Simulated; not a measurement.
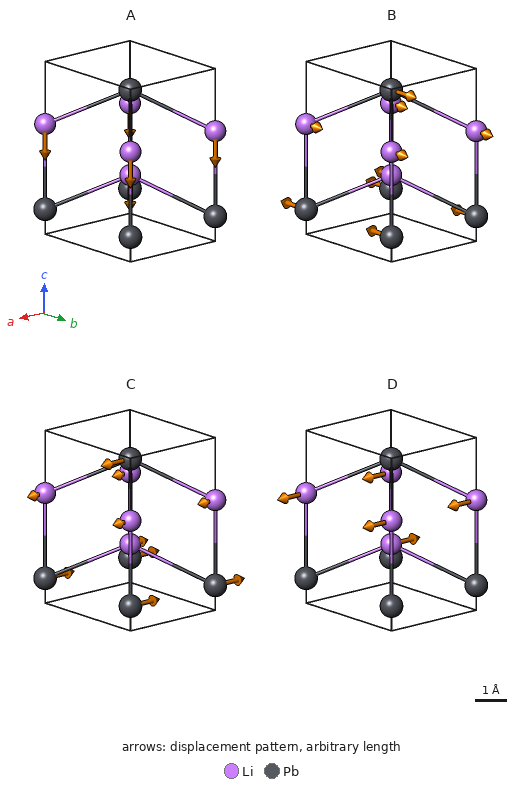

Four optical modes of crystalline LiPb (a generated structure) at the zone centre, in no order. The orange arrows are the displacements of the atoms (eigenvector over the root of the mass), of arbitrary overall length and sign. Style: ball-and-stick. Shown: the cell of the calculation, from a free direction.

Method: DFT PBE, scalar-relativistic, plane waves, PAW. Settings: plane-wave cutoff 420 eV; k-point mesh 12 × 12 × 8; occupations fermi dirac; smearing width 0.15 eV; no spin polarisation.

The frequencies depend somewhat on the k-mesh and the smearing.

**Rank the modes by frequency, softest first.**

C (43 cm⁻¹), B (68 cm⁻¹), D (208 cm⁻¹), A (277 cm⁻¹). C, B₂g: All motion is along a; atoms of one kind move against one another, with no net shift of any sublattice; the kinetic energy is shared as Pb 99 %, Li 1 %. B, B₃g: All motion is along b; atoms of one kind move against one another, with no net shift of any sublattice; the kinetic energy is shared as Pb 99 %, Li 1 %. D, B₂g: The Pb atoms hardly move; all motion is along a; atoms of one kind move against one another, with no net shift of their sublattice; the kinetic energy is shared as Li 99 %, Pb 1 %. A, B₁u: The Pb atoms hardly move; the Li sublattice moves as a whole against them, along c; the kinetic energy is shared as Li 97 %, Pb 3 %. The crystal is metallic in this run.

Run time: the PBE phonon run behind this took 12 min of wall time on one thread of Intel Xeon 6975P-C (Granite Rapids), with a peak memory of 1.7 GiB. Launch command: `dft run input.yaml --threads 1 --pin off --max-ram 3072MiB --backend cpu --events-out ev --progress --plain --runs-dir out`. The host was shared, so the time is rough. The program was a development build.
